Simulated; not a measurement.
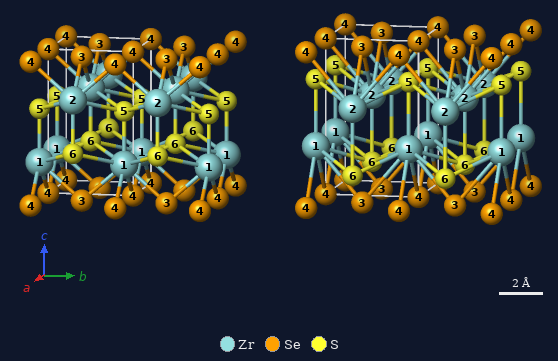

Two geometries of solid ZrSeS (built on the LiBeP-129 type type), drawn at one scale. One is the start of a relaxation, the other its converged end. The picture is a ball-and-stick view of the cell of the calculation, repeated 2 × 2 × 1 with one cell outlined, seen slightly off an axis.

Computed with DFT, PBEsol, plane waves, PAW. (plane-wave cutoff 420 eV; k-point mesh 6 × 6 × 4; occupations fermi dirac; smearing width 0.03 eV; no spin polarisation; cell and atoms relaxed; force threshold 0.01 eV/Å; at most 120 steps)

Q: Which one is relaxed?

A: The left one is the relaxed one. The energy falls by 1661 meV per atom in 11 accepted moves (14 points after the start). Largest force component: 3.4 eV/Å at the start, 0.0022 eV/Å at the end. Pressure: −15.19 GPa at the start and 0.00 GPa at the end. The line search rejected the trial steps at points 10, 12 of the run, counted from 0. The SCF was repeated once at an unchanged geometry on a basis and grid sized afresh for the cell, which shifted the energy by 0.4 meV per atom at most. The largest moves relative to the cell, 1.05 Å, are those of S5 and S6. S6 goes along +c. By element the largest moves are S 1.05 Å, Zr 0.65 Å. Se stays in place. The drawn cell changes as follows: a = b 4.505 → 4.112 Å (−8.7 %), c 7.484 → 6.910 Å (−7.7 %); the volume changes by −23.1 %. Near-neighbour distances that change, for instance: Zr1–Se3 3.469 → 2.724 Å, Zr1–S5 3.218 → 2.566 Å, Se3–S5 2.779 → 3.281 Å, Zr1–S6 3.342 → 3.007 Å. Bond angles that change, for instance: Zr1–S6–Zr2 72.4° → 104.8°, Zr1–Se3–Zr1 81.0° → 98.0°, Zr1–Se3–Zr2 125.3° → 115.5°. The space group stays P4/nmm (No. 129). Cost: 86 s on 2 threads of Arm Neoverse V2, on a shared host, peak memory 0.53 GiB.
